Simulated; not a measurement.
# PbSe: what the fields show

Input file:

```
crystal:
  lattice:
    - [5.3494553078, 0.0, 0.0]
    - [0.0, 5.3494553078, 0.0]
    - [0.0, 0.0, 4.2212686564]
  atoms:
    - { symbol: Pb, position: [0.5, 0.0, 0.3182456201] }
    - { symbol: Pb, position: [0.0, 0.5, 0.6817543799] }
    - { symbol: Se, position: [0.0, 0.0, 0.0] }
    - { symbol: Se, position: [0.5, 0.5, 0.0] }
basis:
  ecutwfc: 500
  ecutrho_ratio: 4
kpoints:
  mp_grid: { grid: [6, 6, 8] }
hamiltonian:
  xc: r2scan
scf:
  occupations: { method: gaussian, width: 0.05 }
output:
  forces: true
  stress: true
  eigenvalues: true
  populations: true
  write_density: true
  write_potential: true
  elf: true
  volumetric_format: npy
```

Run with:

```sh
dft run input.yaml --threads 2 --pin off --max-ram 2662MiB --backend cpu --events-out ev --progress --plain --runs-dir out
```

Below, planes, directions and counts refer to the conventional cell (a = 5.35 Å, b = 5.35 Å, c = 4.22 Å, α = 90.00°, β = 90.00°, γ = 90.00°).

Space group P4/nmm; started from the PbO prototype, which need not be the ambient phase.

Level of theory: DFT r2SCAN, scalar-relativistic, plane waves, PAW.

In a PAW calculation such maps are meaningful between the atoms, not at the nuclei.

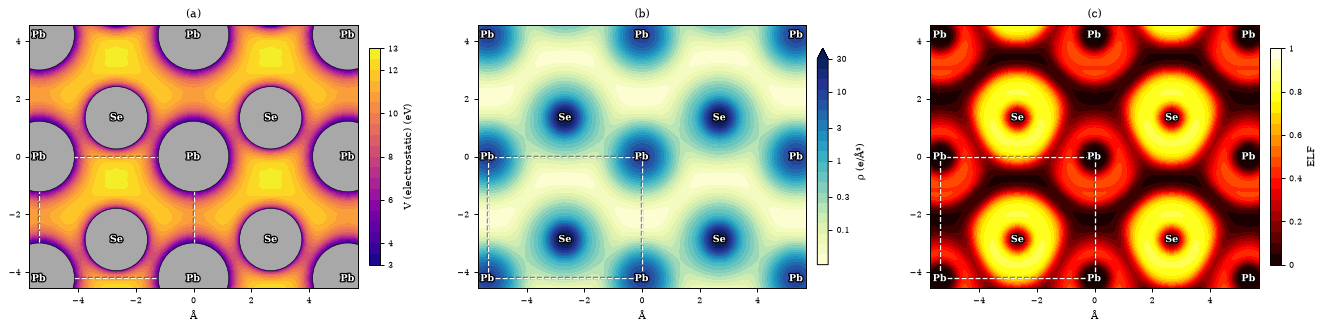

Figure 1. (a) electrostatic potential (local pseudopotential plus Hartree) felt by an electron; (b) valence electron density; (c) ELF on the (100) plane of the conventional cell. Grey discs cover the atomic cores in the potential map.

Describe what can be read from this map.

Atoms in the plane: Pb and Se.
Pb–Se (2.99 Å): ρ at the midpoint is about 0.24 e/Å³; the ELF is about 0.35 at the midpoint and 0.25 at its lowest between the atoms.
Between the atoms the lowest density in this plane is 0.03 e/Å³.
Outside the cores the potential energy rises away from the atoms and is highest about 1.9 Å from the nearest atoms; its zero is arbitrary.

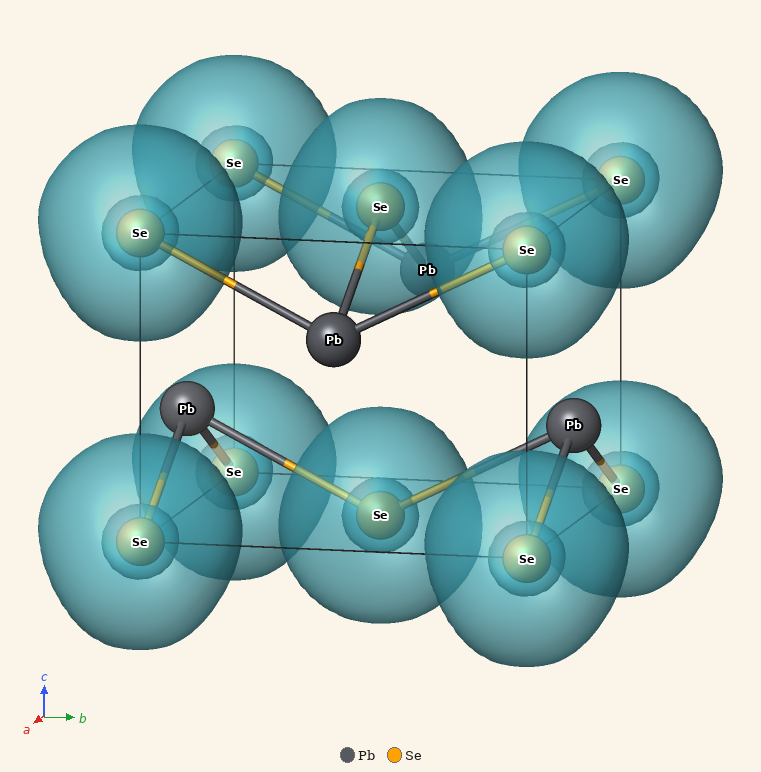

Figure 2. Isosurface of the electron localisation function at 0.6 (cyan), seen slightly off an axis. Only the valence region is drawn (cores and ρ < 0.01 e/Å³ removed). Sticks mark near contacts.

Describe the localisation domains.

The ELF exceeds this value in two regions wrapped around Se (the valence shell of each), counted in one cell of 4 atoms. Regions shared between cells count once.

Does the calculation make it a metal, or give it a gap?

It is gapped, with a Kohn–Sham gap of 0.71 eV at the computed k-points (the band edges may lie off the mesh, which would make the gap smaller).

Run time: the r2SCAN single point behind this (4 atoms in its input) took 19 s on 2 threads of Arm Neoverse V2, with a peak memory of 0.7 GiB. The host was shared, so the time is rough. The program was a development build.
